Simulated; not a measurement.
Band-structure calculation, with input and output: AlAs (part 2 of 2)

Continued. System: AlAs (4 atoms in the cell). Method: DFT, PBE, PAW with the program's default frozen-core files, scalar-relativistic, no spin polarisation; cutoff 420 eV, 12×12×6 k-mesh, Fermi–Dirac smearing of 0.03 eV. It belongs to a series of runs on one base structure; here: PAW files in place of LAPW.

## File dos.tsv, continued
```
1.000000	3.811633e-1	3.601685e1
1.200000	1.085475e0	3.617145e1
1.400000	1.570098e0	3.643840e1
1.600000	2.160154e0	3.680385e1
1.800000	3.198001e0	3.732248e1
2.000000	3.447139e0	3.807498e1
2.200000	2.350691e0	3.861258e1
2.400000	2.298152e0	3.907040e1
2.600000	2.278494e0	3.952746e1
2.800000	2.019881e0	3.997789e1
3.000000	3.152324e0	4.037073e1
3.200000	4.116359e0	4.123732e1
3.400000	2.351112e0	4.186423e1
3.600000	2.398987e0	4.230349e1
3.800000	3.131424e0	4.285682e1
4.000000	2.318897e0	4.345838e1
4.200000	1.154894e0	4.381923e1
4.400000	2.775805e-1	4.391595e1
4.600000	1.472493e-1	4.395499e1
4.800000	8.442492e-2	4.397734e1
5.000000	4.949276e-2	4.399013e1
5.200000	2.601310e-2	4.399784e1
5.400000	1.409684e-3	4.400000e1
5.600000	0.000000e0	4.400000e1
5.800000	0.000000e0	4.400000e1
6.000000	0.000000e0	4.400000e1
6.200000	0.000000e0	4.400000e1
6.400000	0.000000e0	4.400000e1
6.600000	0.000000e0	4.400000e1
6.800000	0.000000e0	4.400000e1
7.000000	0.000000e0	4.400000e1
7.200000	0.000000e0	4.400000e1
7.400000	0.000000e0	4.400000e1
7.600000	0.000000e0	4.400000e1
7.800000	0.000000e0	4.400000e1
8.000000	0.000000e0	4.400000e1
```

## File populations.tsv
```
# site	symbol	l	j	q
# orbitals = lowdin
# n_electrons = 36.000000
# spilling = 0.002901
0	Al	0_3S	-	0.898695
0	Al	1_3P	-	1.698440
1	Al	0_3S	-	0.898695
1	Al	1_3P	-	1.698440
2	As	0_4S	-	1.473995
2	As	1_4P	-	3.880013
2	As	2_3D	-	9.996639
3	As	0_4S	-	1.473995
3	As	1_4P	-	3.880013
3	As	2_3D	-	9.996639
```

## File v_z.tsv
```
# z_ang	v_es[eV]	v_tot[eV]
# format = dft-planar-average/11
# xc	pbe
# density_cutoff_ev	1680
# datasets	Al=:simpson_from_first_knot:soft	As=:simpson_from_first_knot:soft
# lattice	4.041840864	0.000000000	0.000000000
# lattice	-2.020920432	3.500336866	0.000000000
# lattice	0.000000000	0.000000000	6.643234662
# sites	4
# site	13	0.000000000	2.333557911	0.004842652
# site	13	2.020920432	1.166778955	3.326459983
# site	33	0.000000000	2.333557911	2.493013581
# site	33	2.020920432	1.166778955	5.814630912
0.000000	2.059117e0	-8.165982e0
0.147627	3.040270e0	-6.591033e0
0.295255	3.758975e0	-5.155492e0
0.442882	4.399080e0	-3.734912e0
0.590510	5.253680e0	-2.173043e0
0.738137	6.362770e0	-6.485323e-1
0.885765	7.495049e0	7.361101e-1
1.033392	8.339782e0	1.711622e0
1.181019	8.791811e0	2.093386e0
1.328647	8.875086e0	2.028251e0
1.476274	8.517812e0	1.424859e0
1.623902	7.598967e0	7.538541e-2
1.771529	6.412552e0	-1.672514e0
1.919157	5.482484e0	-3.237925e0
2.066784	5.014351e0	-4.380607e0
2.214412	4.819097e0	-5.183308e0
2.362039	4.505114e0	-5.958141e0
2.509666	3.746591e0	-7.003264e0
2.657294	2.610861e0	-8.295707e0
2.804921	1.513719e0	-9.488967e0
2.952549	8.663551e-1	-1.013492e1
3.100176	8.877656e-1	-9.925126e0
3.247804	1.564606e0	-8.897063e0
3.395431	2.572037e0	-7.375093e0
3.543058	3.431836e0	-5.852476e0
3.690686	4.065553e0	-4.462768e0
3.838313	4.790877e0	-2.963019e0
3.985941	5.784612e0	-1.397350e0
4.133568	6.948554e0	7.055892e-2
4.281196	7.965174e0	1.298016e0
4.428823	8.614142e0	1.968682e0
4.576451	8.878989e0	2.112350e0
4.724078	8.763684e0	1.813333e0
4.871705	8.122793e0	8.378234e-1
5.019333	7.003870e0	-7.906479e-1
5.166960	5.891737e0	-2.501472e0
5.314588	5.195317e0	-3.864135e0
5.462215	4.904734e0	-4.807927e0
5.609843	4.703232e0	-5.551748e0
5.757470	4.188676e0	-6.437880e0
5.905097	3.203989e0	-7.636117e0
6.052725	2.028034e0	-8.931817e0
6.200352	1.115208e0	-9.907498e0
6.347980	7.880367e-1	-1.014178e1
6.495607	1.156596e0	-9.500178e0
```

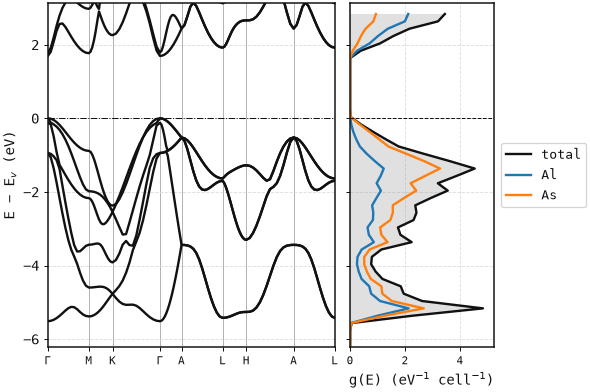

Figure 1. Band structure along Γ–M–K–Γ–A–L–H–A–L and density of states (projected on Löwdin-orthogonalised atomic shells), with energies from the valence-band top. There is a gap of 1.70 eV on this path, direct, at Γ.

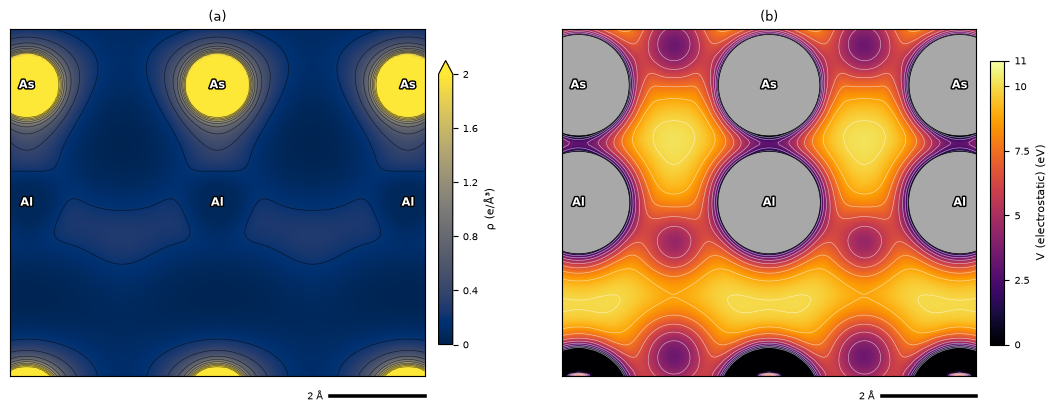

Figure 2. (a) valence charge density (pseudo); (b) electrostatic potential energy of an electron on the (100) plane of the conventional cell. Grey discs, where drawn, cover atomic cores. The plane passes through Al and As nuclei. Al–As (2.49 Å): the density is about 0.46 e/Å³ at the midpoint. Away from the nuclei the density in this plane falls to 0.03 e/Å³ at its lowest. Outside the cores the potential energy rises away from the atoms and is highest about 2.3 Å from the nearest atoms; outside the discs it spans about 10 eV, and its zero is arbitrary. The plotted fields are those of the smooth pseudo-waves, so they aren't physical inside the PAW spheres.

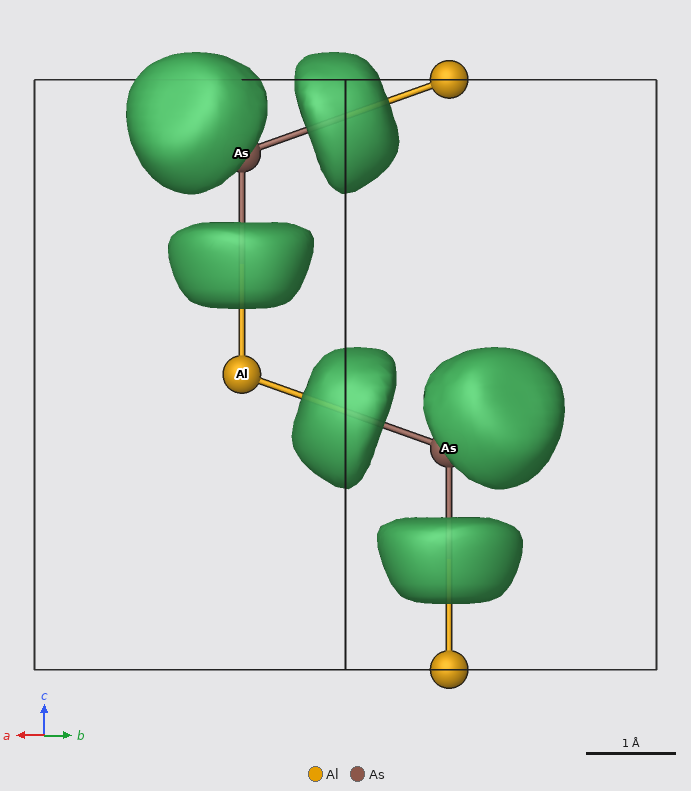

Figure 3. Isosurface of the ELF at 0.7 (green), seen along [110]. Core shells and regions of very low density are left out. Sticks mark near contacts. The outline is the cell set on symmetry axes. The ELF exceeds this value in eight regions between bonded Al–As atoms (shared pairs), counted in one cell of 4 atoms.  Values along some short contacts: Al–As (2.48 Å): the ELF peaks at about 0.90 between the atoms, which marks a shared electron pair.

This output came from the following input.

## Input
```yaml
crystal:
  lattice:
    - [4.0418408638, 0.0, 0.0]
    - [-2.0209204319, 3.5003368661, 0.0]
    - [0.0, 0.0, 6.6432346621]
  atoms:
    - { symbol: Al, position: [0.3333333333, 0.6666666667, 0.0007289599] }
    - { symbol: Al, position: [0.6666666667, 0.3333333333, 0.5007289599] }
    - { symbol: As, position: [0.3333333333, 0.6666666667, 0.3752710401] }
    - { symbol: As, position: [0.6666666667, 0.3333333333, 0.8752710401] }
kpoints:
  mp_grid: { grid: [12, 12, 6] }
  band_path:
    path:
      - [0.0, 0.0, 0.0]
      - [0.5, 0.0, 0.0]
      - [0.3333333333, 0.3333333333, 0.0]
      - [0.0, 0.0, 0.0]
      - [0.0, 0.0, 0.5]
      - [0.5, 0.0, 0.5]
      - [0.3333333333, 0.3333333333, 0.5]
      - [0.0, 0.0, 0.5]
      - [0.5, 0.0, 0.5]
    npoints: 14
scf:
  occupations: { method: fermi_dirac, width: 0.03 }
hamiltonian:
  xc: pbe
  pseudopotentials: { kind: paw }
output:
  forces: true
  stress: true
  eigenvalues: true
  efg: { contact_densities: true }
  populations: true
  bader: true
  dos: { projected: true, de: 0.2, e_range: [-14, 8] }
  write_density: true
  write_potential: true
  elf: true
  volumetric_format: npy
```

Run as:
```bash
dft run input.yaml --threads 1 --pin off --max-ram 3072MiB --backend cpu --events-out ev --progress --plain --runs-dir out
```

## Results in brief

| quantity | value |
| --- | --- |
| outcome | converged |
| space group (tolerance 0.01 Å) | P6₃mc (186) |
| electrons treated | 36 |
| free energy | −10789.2096 eV |
| Fermi energy | 6.915 eV |
| gap on the k-point mesh | 1.70 eV |
| pressure | −0.01 GPa |
| field gradient V_zz (10²¹ V/m²) | Al 0.10, Al 0.10, As 0.75, As 0.75 |
| largest force (length of the vector) | 0.001 eV/Å |
| hardware | 1 thread of Arm Neoverse V2, 24 GiB of memory available, shared host |
| wall time | 54 s |
| peak memory | 0.46 GiB |
